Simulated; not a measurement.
AlAs: band-structure calculation (part 2 of 2)

The same run, continued: AlAs (I-4m2, 2 atoms in the cell); DFT, HSE06, plane waves, PAW, no spin polarisation; cutoff 420 eV, 6×6×6 k-mesh, fixed occupations. The structure was built on a prototype by a generator. The geometry comes from this level: r2SCAN (a point of a series of strains). It belongs to a series of runs on one base structure; here: epitaxial_xy strain -0.5%.

Geometry of the input (Å; fractional positions):
```
0.0000  2.8247  2.8524
2.8247  0.0000  2.8524
2.8247  2.8247  0.0000
Al 0.0000  0.0000  0.0000
As 0.2500  0.2500  0.2500
```

Output, continued:
```
--- Band table (eV; the first three rows and the last of 30) ---
  k-point 0: bands = ["-31.8543", "-31.8543", "-31.8533", "-31.8434", "-31.8421", "-7.1457", "5.8514", "5.9025", "5.9025", "8.8056", "11.0330", "11.0330", "11.0479"]
  k-point 1: bands = ["-31.8542", "-31.8541", "-31.8531", "-31.8433", "-31.8421", "-6.8469", "3.6853", "5.5809", "5.6308", "9.5506", "11.4990", "11.5057", "11.9873"]
  k-point 2: bands = ["-31.8539", "-31.8537", "-31.8527", "-31.8432", "-31.8420", "-6.0871", "1.0099", "5.1318", "5.2063", "9.0445", "11.5947", "11.6649", "14.3909"]
  k-point 29: bands = ["-31.8539", "-31.8526", "-31.8526", "-31.8438", "-31.8413", "-4.9538", "-0.1024", "3.5662", "3.5662", "8.0027", "8.9386", "17.5031", "17.5031"]
```

File bands.tsv:
```
# k_distance	band_0	band_1	band_2	band_3	band_4	band_5	band_6	band_7	band_8	band_9	band_10	band_11	band_12
# fermi_ev = 5.902530
# lock_threshold_ev = 1e-6
# [0, 0, 0] at k_distance = 0.000000
# [-0.5, -0.5, 0] at k_distance = 1.101386
# [-0.375, -0.375, 0.25] at k_distance = 1.494599
# [-0.375, 0, 0.375] at k_distance = 2.174567
# [0, 0, 0.5] at k_distance = 2.854535
# [-0.5, -0.25, 0.25] at k_distance = 3.637156
# [0, 0.5, 0.5] at k_distance = 4.870965
# levels_relative_to = fermi_ev
# free_energy_ev = -5396.321818
# largest_residual_norms_ev = 7.960e-5 1.191e-4 1.146e-4 1.218e-4 1.481e-4 2.344e-4 5.681e-4 5.414e-4 6.629e-4 6.389e-4 7.982e-4 1.246e-3 6.232e-4
0.000000	-37.756821	-37.756821	-37.755799	-37.745896	-37.744617	-13.048278	-0.051120	0.000000	0.000000	2.903048	5.130482	5.130482	5.145378
1.101386	-37.756432	-37.755120	-37.755120	-37.746289	-37.743847	-10.856357	-6.004933	-2.336325	-2.336325	2.100133	3.036092	11.600521	11.600521
1.494599	-37.755913	-37.755418	-37.755355	-37.746026	-37.744073	-10.879969	-5.700370	-3.708230	-1.924848	2.969205	5.893312	9.288238	9.446477
2.174567	-37.756902	-37.755443	-37.754295	-37.745577	-37.744529	-10.862234	-5.655752	-3.707612	-1.997035	2.896501	5.771023	9.222993	9.494120
2.854535	-37.756357	-37.755994	-37.755039	-37.745646	-37.744433	-11.455682	-6.111026	-0.955169	-0.870155	2.897552	5.481391	5.564371	8.665092
3.637156	-37.756339	-37.755139	-37.755109	-37.745854	-37.744243	-10.801578	-5.582568	-3.458683	-3.048088	5.101964	6.643684	6.734437	6.949420
4.870965	-37.757489	-37.755127	-37.753967	-37.745667	-37.744462	-10.822658	-5.937980	-2.408267	-2.405156	2.050604	2.942471	11.476067	11.678497
```

File rho_z.tsv:
```
# z_ang	rho[e/angstrom^3]
# format = dft-planar-average/11
# lattice	0.000000000	2.824730015	2.852400385
# lattice	2.824730015	0.000000000	2.852400385
# lattice	2.824730015	2.824730015	0.000000000
# sites	2
# site	13	0.000000000	0.000000000	0.000000000
# site	33	1.412365007	1.412365007	1.426200193
0.000000	2.190340e-1
0.147954	2.745773e-1
0.295909	3.664560e-1
0.443863	5.247130e-1
0.591818	7.661651e-1
0.739772	1.052432e0
0.887727	1.275179e0
1.035681	1.316572e0
1.183636	1.147443e0
1.331590	8.553620e-1
1.479545	5.682164e-1
1.627499	3.629229e-1
1.775454	2.446172e-1
1.923408	1.830922e-1
2.071363	1.493137e-1
2.219317	1.273735e-1
2.367272	1.115491e-1
2.515226	1.005842e-1
2.663181	9.387352e-2
2.811135	9.069308e-2
2.959090	9.050268e-2
3.107044	9.306816e-2
3.254999	9.889653e-2
3.402953	1.092737e-1
3.550908	1.257374e-1
3.698862	1.492678e-1
3.846817	1.799046e-1
```

File v_z.tsv:
```
# z_ang	v_es[eV]	v_tot[eV]
# format = dft-planar-average/11
# xc	hse06
# density_cutoff_ev	1680
# datasets	Al=:simpson_from_first_knot:soft:fock:shift=0	As=:simpson_from_first_knot:soft:fock:shift=0
# lattice	0.000000000	2.824730015	2.852400385
# lattice	2.824730015	0.000000000	2.852400385
# lattice	2.824730015	2.824730015	0.000000000
# sites	2
# site	13	0.000000000	0.000000000	0.000000000
# site	33	1.412365007	1.412365007	1.426200193
0.000000	2.162470e0	-6.342169e0
0.147954	1.399884e0	-7.381299e0
0.295909	9.806424e-1	-8.004482e0
0.443863	1.026564e0	-8.073460e0
0.591818	1.520007e0	-7.588169e0
0.739772	2.351748e0	-6.692442e0
0.887727	3.323990e0	-5.637298e0
1.035681	4.183228e0	-4.663564e0
1.183636	4.740237e0	-3.903651e0
1.331590	5.002998e0	-3.351812e0
1.479545	5.164922e0	-2.833738e0
1.627499	5.461178e0	-2.133521e0
1.775454	6.051134e0	-1.144847e0
1.923408	6.941019e0	1.139927e-1
2.071363	7.926567e0	1.419612e0
2.219317	8.692875e0	2.435420e0
2.367272	9.057017e0	2.989443e0
2.515226	9.074832e0	3.123889e0
2.663181	8.823984e0	2.917937e0
2.811135	8.297164e0	2.378159e0
2.959090	7.498555e0	1.487091e0
3.107044	6.532861e0	3.801881e-1
3.254999	5.591176e0	-7.717299e-1
3.402953	4.817625e0	-1.925781e0
3.550908	4.223157e0	-3.009219e0
3.698862	3.685194e0	-4.018179e0
3.846817	3.004274e0	-5.133025e0
```

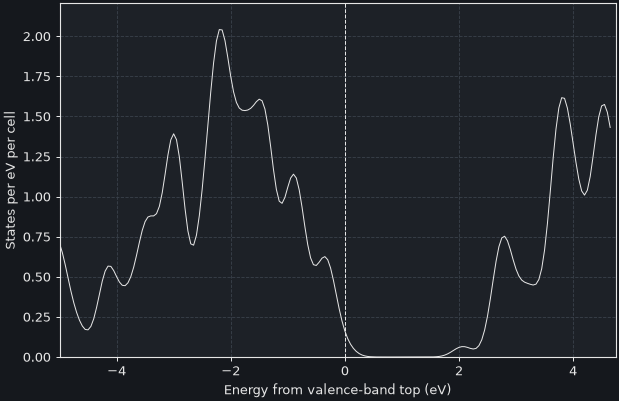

*Density of states (the curve is built from the levels of the k mesh with Gaussians 0.4 eV wide, which also blur the band edges), with energies from the valence-band top.*

There is a gap of 2.05 eV on the k-point mesh. Small ripples come from the finite k-point mesh.

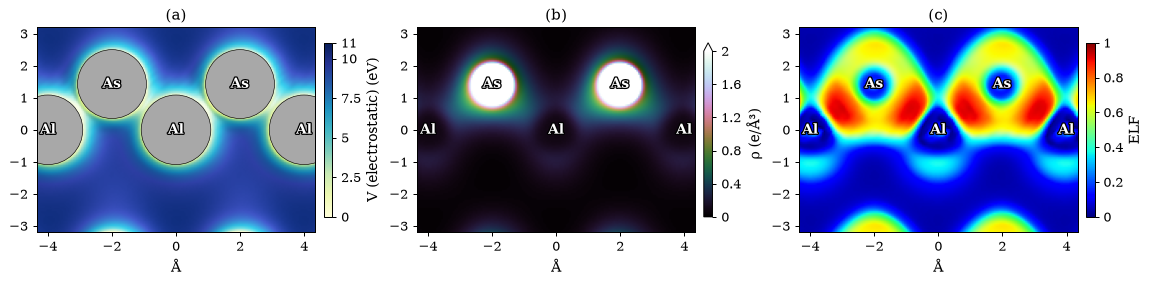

*(a) electrostatic potential energy of an electron; (b) valence pseudo-density; (c) ELF on the (010) plane of the conventional cell. Grey discs, where drawn, cover atomic cores.*

The plane passes through Al and As nuclei. Al–As (2.45 Å): ρ is about 0.49 e/Å³ halfway; the ELF peaks at about 0.95 between the atoms, as expected for localised, shared-pair bonding. Away from the nuclei the density in this plane falls to 0.02 e/Å³ at its lowest. Outside the cores the potential energy rises away from the atoms and is highest about 2.4 Å from the nearest atoms; outside the discs it spans about 11 eV, and its zero is arbitrary. The plotted fields are those of the smooth pseudo-waves, so they aren't physical inside the PAW spheres.

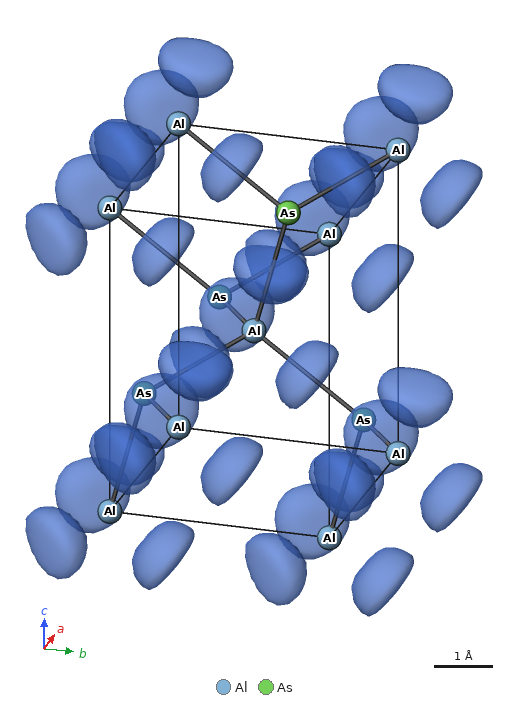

*Isosurface of the electron localisation function at 0.8 (blue), seen at an oblique angle. Core shells and regions of very low density are left out. Sticks mark near contacts. The outline is the cell set on symmetry axes.*

The ELF exceeds this value in eight regions between bonded Al–As atoms (shared pairs), counted in one cell of 4 atoms. Profiles from the grid: Al–As (2.45 Å): the ELF peaks at about 0.95 between the atoms (a shared electron pair).

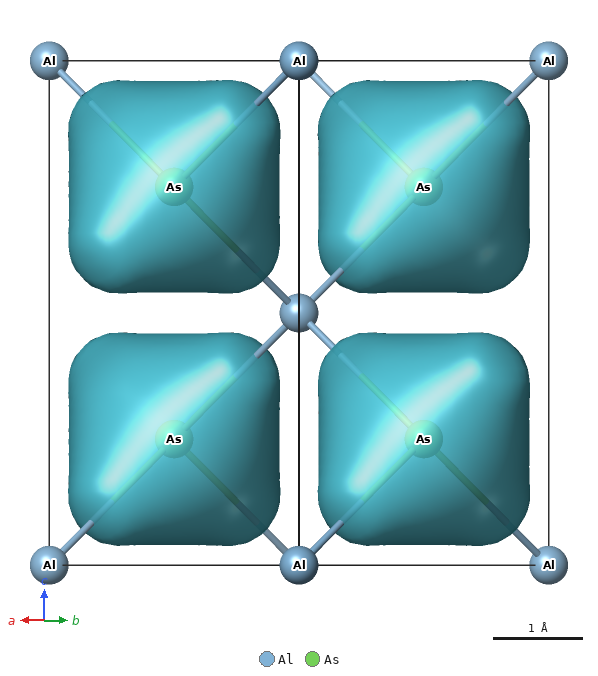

*Isosurface of the valence pseudo-density at 0.3 e/Å³ (cyan), seen along [110]. Sticks mark near contacts. The outline is the cell set on symmetry axes.*

At this value the density breaks into separate islands; it holds about 75 % of the electrons treated as valence. On the grid the lowest density along these lines, outside the cores, is 0.37 e/Å³ (Al–As, 2.45 Å).

The HSE06 single point behind this (2 atoms in its input) needed 47 s of wall time on 2 threads of Intel Xeon Platinum 8559C (Emerald Rapids). Launch command: `dft run input.yaml --threads 2 --pin off --max-ram 2211MiB --backend cpu --events-out ev --progress --plain --runs-dir out`. The host was shared, and the program was a development build.
